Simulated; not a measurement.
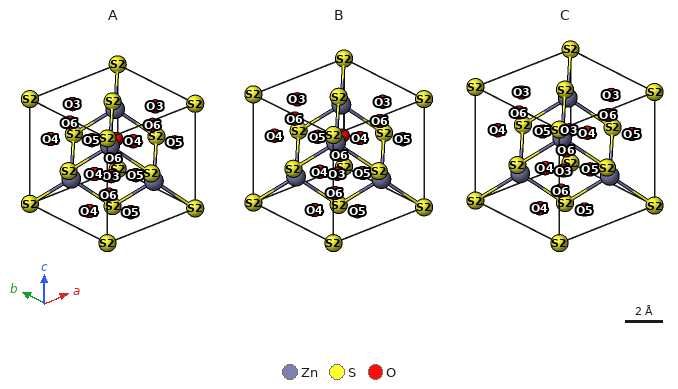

3 geometries from one relaxation of a crystal of ZnSO₄ (a generated structure, set up in F-43m) (coarse preliminary run), in shuffled order. Style: ball-and-stick. Shown: the conventional cell (4 times the calculation's cell), from a free direction. Lengths and directions refer to the drawn axes.

The calculation used DFT PBE, scalar-relativistic, plane waves, PAW. Set-up: plane-wave cutoff 420 eV; k-point mesh 4 × 4 × 4; occupations gaussian; smearing width 0.1 eV; collinear spin; cell and atoms relaxed; force threshold 0.04 eV/Å; at most 70 steps.

Question: Order the frames from highest to lowest energy.

Answer: C, B, A. They are steps 0, 1, 7, at +87.6 meV per atom, +20.3 meV per atom relative to the last. After 5 accepted moves (7 points after the start) the energy has fallen by 87.6 meV per atom. Largest force component: 0.053 eV/Å at the start, 0.0022 eV/Å at the end. Pressure: −6.51 GPa at the start and 0.01 GPa at the end. At 2 points the geometry stayed and the basis and grid were re-selected for the new cell (energy shift of 4.3 meV per atom at most each time). No atom moves by more than 0.005 Å relative to the cell. The drawn cell changes as follows: a = b = c 6.898 → 6.366 Å (−7.7 %); the volume changes by −21.4 %. Some distances before and after: S–Zn 2.987 → 2.757 Å. The space group stays F-43m (No. 216). The run may lie on a higher electronic state than the lowest, so the end point isn't shown to be the ground-state structure.

The PBE cell relaxation behind this (6 atoms in its input) took 64 s (wall time) on one thread of Arm Neoverse V2, with a peak memory of 0.39 GiB. Launch command: `dft run input.yaml --threads 1 --pin off --max-ram 2560MiB --backend cpu --events-out ev --progress --plain --runs-dir out`. The host was shared with other jobs. The program was a development build.
